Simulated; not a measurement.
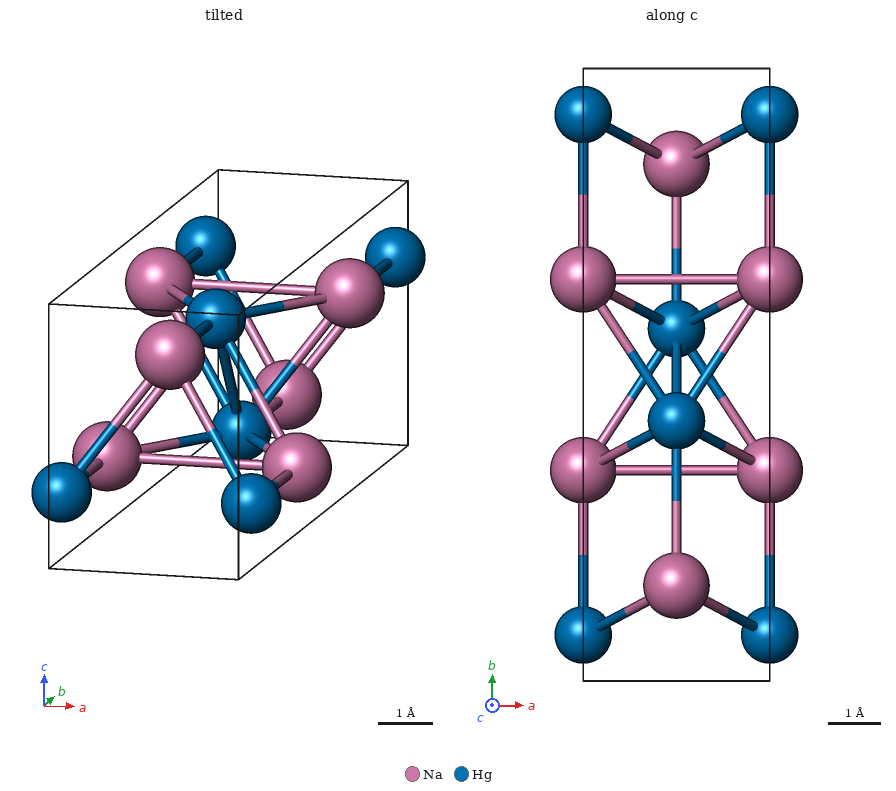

Drawn in the ball-and-stick manner and seen slightly off an axis and along the c axis. The edges of the conventional unit cell are marked. Cell: a = 3.65 Å, b = 11.98 Å, c = 5.03 Å, α = 90.00°, β = 90.00°, γ = 90.00°.

Source of the structure: a structure type filled with these elements by a generator (whether the compound takes this form wasn't checked). Earlier steps of the study may have refined or changed the cell and positions. An electronic-structure calculation with the program was run on it.

> Explain the picture.

Its composition is NaHg. The structure has Cmcm (No. 63) symmetry and a base-centred orthorhombic lattice. The cell comprises 4 formula units: 4 Na, 4 Hg. With all contacts inside bonding distance counted, the coordination numbers are Na 9 and Hg 9.

Calculation details: DFT PBE, scalar-relativistic, plane waves, PAW; a 420 eV plane-wave basis, k-points about 0.13 Å⁻¹ apart, Gaussian smearing of 0.1 eV, no spin polarisation.

> Is the electronic structure metallic or gapped?

No gap: in this calculation bands cross the Fermi level.

> Give the Bader charge of each element.

Na +0.75 e; Hg -0.75 e.

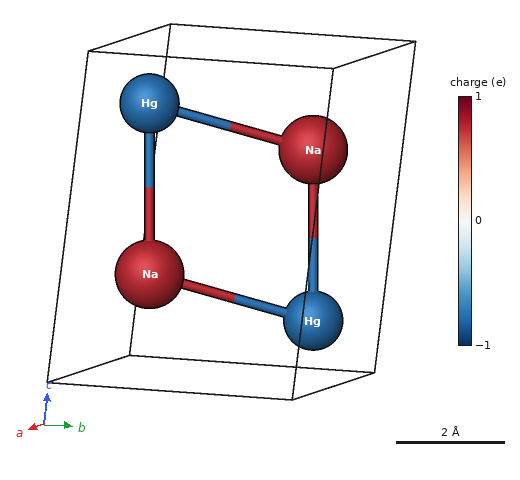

The atoms coloured by those charges. The run's cell of 4 atoms is drawn in a reduced setting, so axes and origin can differ from the first picture.

> Are forces and stress small enough to call this relaxed?

Yes. The largest force is 0.01 eV/Å. The pressure is 0.0 GPa, close to zero.

Time and hardware: a run of the PBE single point behind this (4 atoms in its input) took 3 min of wall time on one thread of Intel Xeon Platinum 8175M (Skylake/Cascade Lake), with a peak memory of 1.7 GiB. The command was `dft run input.yaml --threads 1 --pin off --max-ram 3072MiB --backend cpu --events-out ev --progress --plain --runs-dir out`. The host was shared, so the time is rough. The program was a development build.
